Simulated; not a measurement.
Ge: band-structure calculation (part 2 of 2)

Ge (P6₃/mmc, 4 atoms in the cell); DFT, HSE06, plane waves, PAW, no spin polarisation; cutoff 420 eV, 6×6×4 k-mesh, Fermi–Dirac smearing of 0.02 eV. The structure was built on a prototype by a generator. The geometry comes from this level: r2SCAN (a point of a series of strains). It belongs to a series of runs on one base structure; here: epitaxial_xy strain -1.5%.

Geometry of the input (Å; fractional positions):
```
3.9377  0.0000  0.0000
-1.9688  3.4101  0.0000
0.0000  0.0000  6.6192
Ge 0.3333  0.6667  0.0016
Ge 0.6667  0.3333  0.5016
Ge 0.3333  0.6667  0.3734
Ge 0.6667  0.3333  0.8734
```

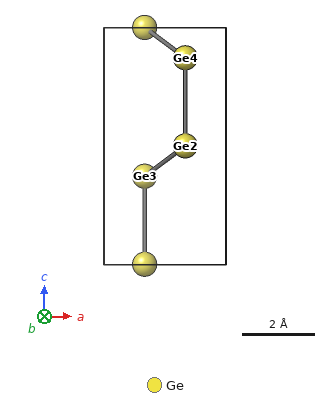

Fig. 1: The structure (ball-and-stick view of the cell of the calculation, along the b axis; atoms are numbered from 1 in the order of the input).

The program's output, continued
```
SCF iter   1: F=—  HF=-17183.289739 eV  |F-HF|=—  |Δ(HF+E_count)|=         —  Δρ=1.07e-4  dr2=6.51e-6  ethr=1.31e-6  ⟨swp⟩=3.5  Hψ=1474  notcnv=0
preconditioner: auto → none  [insulator: Δε(μ)=0.658 eV  Ē_g=25.344 eV  σ=0.020 eV  W_gap=1.00  n_scr=22 (ndim 8)  ℏωp=29.5 eV  f_vac=0.062  D(μ)=0.00/eV (n_scr^D=0)]
SCF iter   2: F=—  HF=-17183.289748 eV  |F-HF|=—  |Δ(HF+E_count)|=   9.56e-6  Δρ=2.52e-5  dr2=5.88e-7  ethr=6.72e-9  ⟨swp⟩=4.0  Hψ=2023  notcnv=0
SCF iter   3: F=—  HF=-17183.289749 eV  |F-HF|=—  |Δ(HF+E_count)|=   9.72e-7  Δρ=1.12e-5  dr2=9.58e-8  ethr=6.98e-10  ⟨swp⟩=3.4  Hψ=1400  notcnv=0
SCF iter   4: F=—  HF=-17183.289749 eV  |F-HF|=—  |Δ(HF+E_count)|=   2.21e-8  Δρ=4.44e-6  dr2=2.89e-8  ethr=1.35e-10  ⟨swp⟩=3.0  Hψ=1464  notcnv=0
SCF iter   5: F=—  HF=-17183.289749 eV  |F-HF|=—  |Δ(HF+E_count)|=   9.81e-8  Δρ=5.89e-7  dr2=2.37e-8  ethr=2.06e-11  ⟨swp⟩=3.6  Hψ=1833  notcnv=0  defer=3
SCF iter   6: F=-17183.289749 eV  HF=-17183.289749 eV  |F-HF|=1.82e-11  |Δ(HF+E_count)|=   4.70e-8  Δρ=1.97e-7  dr2=1.91e-11  ethr=1.00e-12  ⟨swp⟩=4.0  Hψ=1668  notcnv=0
SCF 3 converged in 6 iterations: F = -17183.289749 eV  dr2 = 1.91e-11
  Residual-converged pass: ⟨swp⟩=3.0  Hψ=1554  notcnv=0  max |occ|·‖R‖ = 2.6e-7 eV (tolerance 2.7e-7 eV)  dr2=2.02e-11  dr2_onsite=1.59e-11  max |Δocc| = 4.4e-16
hybrid outer 2: dexx = +2.226e-6 eV, tail = 4.94e-8 eV, Δε = 5.46e-3 eV (about 1.57e-4 eV left of the loop's levels), ΔF = 4.48e-4 eV/Å (tail 1.52e-4)
NSCF: frozen V_eff on 7 k-points
hybrid SCF converged: 2 outer / 12 inner (+9 warm-up), last move |dexx| = 2.23e-6 eV, tail = 4.94e-8 eV
Stability not checked: this state was not tested for a lower state beside it, because the functional holds exact exchange (a hybrid, or Hartree-Fock), whose exchange loop this test does not read (fock_operator; see scf.lower_state_search)
Free energy (F): -17183.289740 eV
Frozen-core exchange: fock
Harris-Foulkes:  -17183.289740 eV  (|F-HF|=1.82e-11)
Internal energy: -17183.289740 eV  (E = F + TS)
E sigma→0 (E₀):  -17183.289740 eV
Fermi energy:    9.086878 eV
--- Per-component energies (eV) ---
  E_band       = -736.437075
  E_kinetic    = 443.733098
  E_local      = -9849.695555  (includes V_loc(G=0)·N_el)
  E_nonlocal   = 1679.420641
  E_hartree    = 4334.576478
  E_xc         = -243.818176
  E_vxc        = -208.297694  (∫ρ·V_xc dr)
  E_exx        = -218.202182  (= α·E_x^exact, valence–valence)
  E_paw        = -7926.207733  (= ΣΔE_a)
  E_vpaw       = -1034.348508  (= ΣTr[D̂ρ^β])
  E_aug_tail   = 0.001303  (compensation charges beyond the density's cutoff)
  E_ewald      = -5401.636118
  E_core_change = -1.461495  (= ΣΔE_core)
  E_smearing   = -0.000000  (= −TS)
  E_closure    = -0.000000  (closes the sum)
  Σ components = -17183.289740   (vs F -17183.289740, Δ=0.00e0)
--- Forces (eV/Å), atoms counted from 1 ---
  atom   1  Ge     0.00000000     0.00000000    -0.00078194
  atom   2  Ge    -0.00000000    -0.00000000    -0.00078194
  atom   3  Ge     0.00000000     0.00000000     0.00078194
  atom   4  Ge    -0.00000000    -0.00000000     0.00078194
  max |Σ_I F_I| component: 4.39e-17 eV/Å
--- Stress (GPa, compression-positive) ---
        3.543652      -0.000000      -0.000000
       -0.000000       3.543652       0.000000
       -0.000000       0.000000       0.346930
  P = ⅓ Tr σ = 2.4781 GPa (24.781 kbar)
--- Band table (eV; the first three rows and the last of 21) ---
  k-point 0: bands = ["-19.5122", "-19.5122", "-19.4712", "-19.4712", "-19.4584", "-19.4556", "-19.4377", "-19.4377", "-19.3847", "-19.3847", "-19.2430", "-19.2430", "-19.2379", "-19.2340", "-19.2104", "-19.2104", "-19.1917", "-19.1917", "-19.1609", "-19.1609", "-5.7129", "-3.4618", "0.0864", "7.0221", "7.0221", "8.2944", "8.7508", "8.7508", "9.4095", "9.5675", "11.5510", "11.5510", "11.9763"]
  k-point 1: bands = ["-19.5076", "-19.5076", "-19.4802", "-19.4802", "-19.4574", "-19.4553", "-19.4280", "-19.4280", "-19.3923", "-19.3923", "-19.2380", "-19.2375", "-19.2375", "-19.2352", "-19.2151", "-19.2151", "-19.1863", "-19.1863", "-19.1649", "-19.1649", "-5.5065", "-4.0351", "1.1021", "5.9434", "7.2030", "7.2030", "8.3749", "8.3749", "9.6161", "10.9042", "11.9331", "11.9331", "12.4840"]
  k-point 2: bands = ["-19.4955", "-19.4955", "-19.4955", "-19.4955", "-19.4557", "-19.4557", "-19.4096", "-19.4096", "-19.4096", "-19.4096", "-19.2373", "-19.2373", "-19.2258", "-19.2258", "-19.2258", "-19.2258", "-19.1751", "-19.1751", "-19.1751", "-19.1751", "-4.9081", "-4.9081", "3.2777", "3.2777", "7.7074", "7.7074", "7.7074", "7.7074", "10.2083", "10.2083", "12.7192", "12.7192", "12.7192"]
  k-point 20: bands = ["-19.5243", "-19.5243", "-19.4981", "-19.4981", "-19.4311", "-19.4311", "-19.3565", "-19.3565", "-19.3298", "-19.3298", "-19.3147", "-19.3147", "-19.2799", "-19.2799", "-19.2458", "-19.2458", "-19.1737", "-19.1737", "-19.1368", "-19.1368", "-2.1057", "-2.1057", "-0.4373", "-0.4373", "3.7513", "3.7513", "6.2293", "6.2293", "10.3738", "10.3738", "13.2136", "13.2136", "15.6159"]
```

File bands.tsv
```
# k_distance	band_0	band_1	band_2	band_3	band_4	band_5	band_6	band_7	band_8	band_9	band_10	band_11	band_12	band_13	band_14	band_15	band_16	band_17	band_18	band_19	band_20	band_21	band_22	band_23	band_24	band_25	band_26	band_27	band_28	band_29	band_30	band_31	band_32
# fermi_ev = 9.086873
# lock_threshold_ev = 1e-6
# [0, 0, 0] at k_distance = 0.000000
# [0.5, 0, 0] at k_distance = 0.921260
# [0.3333333333, 0.3333333333, 0] at k_distance = 1.453149
# [0, 0, 0.5] at k_distance = 2.618006
# [0.5, 0, 0.5] at k_distance = 3.539265
# [0.3333333333, 0.3333333333, 0.5] at k_distance = 4.071155
# [0, 0, -0.004395] at k_distance = 5.237718
# levels_relative_to = fermi_ev
# free_energy_ev = -17183.289740
# largest_residual_norms_ev = 5.904e-4 5.832e-4 4.113e-4 4.116e-4 3.666e-4 3.407e-4 3.280e-4 3.279e-4 4.137e-4 4.153e-4 3.109e-4 3.782e-4 4.163e-4 2.439e-4 3.313e-4 2.249e-4 2.585e-4 2.585e-4 2.528e-4 2.708e-4 3.160e-4 7.065e-4 5.083e-4 6.052e-4 6.095e-4 7.388e-4 6.204e-4 6.732e-4 1.084e-3 9.782e-4 1.205e-3 1.206e-3 1.208e-3
0.000000	-28.599063	-28.599063	-28.558032	-28.558032	-28.545316	-28.542426	-28.524574	-28.524574	-28.471610	-28.471610	-28.329919	-28.329919	-28.324769	-28.320897	-28.297268	-28.297268	-28.278610	-28.278610	-28.247758	-28.247758	-14.799759	-12.548681	-9.000520	-2.064797	-2.064797	-0.792446	-0.336096	-0.336096	0.322642	0.480622	2.464151	2.464151	2.889387
0.921260	-28.608344	-28.606377	-28.597473	-28.577609	-28.524855	-28.506815	-28.471127	-28.443414	-28.429534	-28.408391	-28.402054	-28.399682	-28.396036	-28.337892	-28.320802	-28.317387	-28.258904	-28.250253	-28.234145	-28.230730	-12.490052	-10.629758	-10.075065	-7.962291	-5.659717	-3.889114	-3.648254	-2.134460	0.610119	1.881375	3.542030	3.911198	4.498718
1.453149	-28.621813	-28.605159	-28.605159	-28.599161	-28.468250	-28.468250	-28.457348	-28.430184	-28.416817	-28.416817	-28.395965	-28.395965	-28.389338	-28.389338	-28.371882	-28.362243	-28.238733	-28.238733	-28.233514	-28.213912	-11.425719	-11.425719	-8.868714	-8.868714	-6.100605	-4.391917	-4.391917	-4.174508	1.312876	4.947999	4.947999	5.761868	5.761868
2.618006	-28.582348	-28.582348	-28.582348	-28.582348	-28.542605	-28.542605	-28.496488	-28.496488	-28.496488	-28.496488	-28.324129	-28.324129	-28.312664	-28.312664	-28.312664	-28.312664	-28.261944	-28.261944	-28.261944	-28.261944	-13.994959	-13.994959	-5.809189	-5.809189	-1.379502	-1.379502	-1.379502	-1.379502	1.121470	1.121470	3.632335	3.632335	3.632335
3.539265	-28.593363	-28.593363	-28.585121	-28.585121	-28.528090	-28.528090	-28.485061	-28.485061	-28.445406	-28.445406	-28.356518	-28.356518	-28.337093	-28.337093	-28.325865	-28.325865	-28.260557	-28.260557	-28.243897	-28.243897	-11.783075	-11.783075	-9.220919	-9.220919	-3.410346	-3.410346	-3.171700	-3.171700	0.541458	0.541458	2.145003	2.145003	6.505936
4.071155	-28.611172	-28.611172	-28.584929	-28.584929	-28.517925	-28.517925	-28.443423	-28.443423	-28.416708	-28.416708	-28.401549	-28.401549	-28.366809	-28.366809	-28.332678	-28.332678	-28.260577	-28.260577	-28.223665	-28.223665	-11.192623	-11.192623	-9.524127	-9.524127	-5.335578	-5.335578	-2.857603	-2.857603	1.286881	1.286881	4.126703	4.126703	6.529046
5.237718	-28.599061	-28.599061	-28.558035	-28.558035	-28.545316	-28.542426	-28.524570	-28.524570	-28.471613	-28.471613	-28.329917	-28.329917	-28.324769	-28.320898	-28.297270	-28.297270	-28.278608	-28.278608	-28.247759	-28.247759	-14.799695	-12.548914	-9.000149	-2.064740	-2.064740	-0.794520	-0.336236	-0.336236	0.322707	0.482602	2.464289	2.464289	2.889272
```

File rho_z.tsv
```
# z_ang	rho[e/angstrom^3]
# format = dft-planar-average/11
# lattice	3.937650979	0.000000000	0.000000000
# lattice	-1.968825490	3.410105779	0.000000000
# lattice	0.000000000	0.000000000	6.619153089
# sites	4
# site	32	0.000000000	2.273403853	0.010450108
# site	32	1.968825490	1.136701926	3.320026653
# site	32	0.000000000	2.273403853	2.471732300
# site	32	1.968825490	1.136701926	5.781308845
0.000000	1.515609e0
0.147092	1.256776e0
0.294185	7.555533e-1
0.441277	3.989038e-1
0.588369	2.339198e-1
0.735461	1.636128e-1
0.882554	1.302759e-1
1.029646	1.137270e-1
1.176738	1.064115e-1
1.323831	1.068797e-1
1.470923	1.152347e-1
1.618015	1.332566e-1
1.765107	1.697334e-1
1.912200	2.475124e-1
2.059292	4.312725e-1
2.206384	8.151285e-1
2.353477	1.312423e0
2.500569	1.511409e0
2.647661	1.230877e0
2.794754	8.650132e-1
2.941846	7.945936e-1
3.088938	1.076109e0
3.236030	1.449826e0
3.383123	1.445566e0
3.530215	1.005599e0
3.677307	5.489379e-1
3.824400	2.985781e-1
3.971492	1.919166e-1
4.118584	1.439786e-1
4.265676	1.206240e-1
4.412769	1.090341e-1
4.559861	1.057189e-1
4.706953	1.100097e-1
4.854046	1.227407e-1
5.001138	1.482460e-1
5.148230	2.008592e-1
5.295322	3.197432e-1
5.442415	5.953535e-1
5.589507	1.070564e0
5.736599	1.475741e0
5.883692	1.415119e0
6.030784	1.027017e0
6.177876	7.825791e-1
6.324969	8.990849e-1
6.472061	1.281543e0
```

File v_z.tsv
```
# z_ang	v_es[eV]	v_tot[eV]
# format = dft-planar-average/11
# xc	hse06
# density_cutoff_ev	1680
# datasets	Ge=:simpson_from_first_knot:soft:fock:shift=0
# lattice	3.937650979	0.000000000	0.000000000
# lattice	-1.968825490	3.410105779	0.000000000
# lattice	0.000000000	0.000000000	6.619153089
# sites	4
# site	32	0.000000000	2.273403853	0.010450108
# site	32	1.968825490	1.136701926	3.320026653
# site	32	0.000000000	2.273403853	2.471732300
# site	32	1.968825490	1.136701926	5.781308845
0.000000	6.764478e-1	-8.549483e0
0.147092	1.863194e0	-6.981305e0
0.294185	3.125073e0	-5.235365e0
0.441277	4.546192e0	-3.244447e0
0.588369	6.103209e0	-1.078377e0
0.735461	7.732383e0	1.066041e0
0.882554	9.188501e0	2.899889e0
1.029646	1.012187e1	4.017443e0
1.176738	1.052126e1	4.441591e0
1.323831	1.049546e1	4.415857e0
1.470923	1.003766e1	3.921935e0
1.618015	9.029945e0	2.702955e0
1.765107	7.530460e0	8.071891e-1
1.912200	5.902505e0	-1.352611e0
2.059292	4.360258e0	-3.505803e0
2.206384	2.959128e0	-5.466722e0
2.353477	1.712925e0	-7.185279e0
2.500569	5.325186e-1	-8.732925e0
2.647661	-4.696198e-1	-9.984918e0
2.794754	-1.030432e0	-1.070041e1
2.941846	-1.116205e0	-1.081649e1
3.088938	-7.379379e-1	-1.032128e1
3.236030	1.184752e-1	-9.254054e0
3.383123	1.265438e0	-7.783831e0
3.530215	2.477013e0	-6.136967e0
3.677307	3.815873e0	-4.269752e0
3.824400	5.310139e0	-2.172890e0
3.971492	6.917487e0	1.078836e-2
4.118584	8.507477e0	2.048629e0
4.265676	9.730790e0	3.562094e0
4.412769	1.037833e1	4.296021e0
4.559861	1.055991e1	4.479681e0
4.706953	1.032553e1	4.240382e0
4.854046	9.609542e0	3.416185e0
5.001138	8.320341e0	1.812724e0
5.148230	6.712746e0	-2.594813e-1
5.295322	5.116249e0	-2.443994e0
5.442415	3.639224e0	-4.517073e0
5.589507	2.320998e0	-6.352878e0
5.736599	1.117056e0	-7.979103e0
5.883692	-1.115213e-2	-9.415622e0
6.030784	-8.118523e-1	-1.041535e1
6.177876	-1.130399e0	-1.083601e1
6.324969	-9.871640e-1	-1.064292e1
6.472061	-3.651109e-1	-9.855044e0
```

Key numbers

- outcome: converged
- space group (tolerance 0.01 Å): P6₃/mmc (194)
- electrons treated: 56
- free energy: −17183.2897 eV
- Fermi energy: 9.087 eV
- band gap: 0.66 eV
- pressure: 2.48 GPa
- largest force (length of the vector): 0.001 eV/Å
- hardware: 2 threads of Arm Neoverse N1, 98 GiB of memory available, shared host
- wall time: 5.5 min (CPU time 11 min)
- peak memory: 1.9 GiB

Warnings of the run: the exchange loop's threshold is looser than advised for the stress; the SCF threshold is looser than advised for the printed stress.
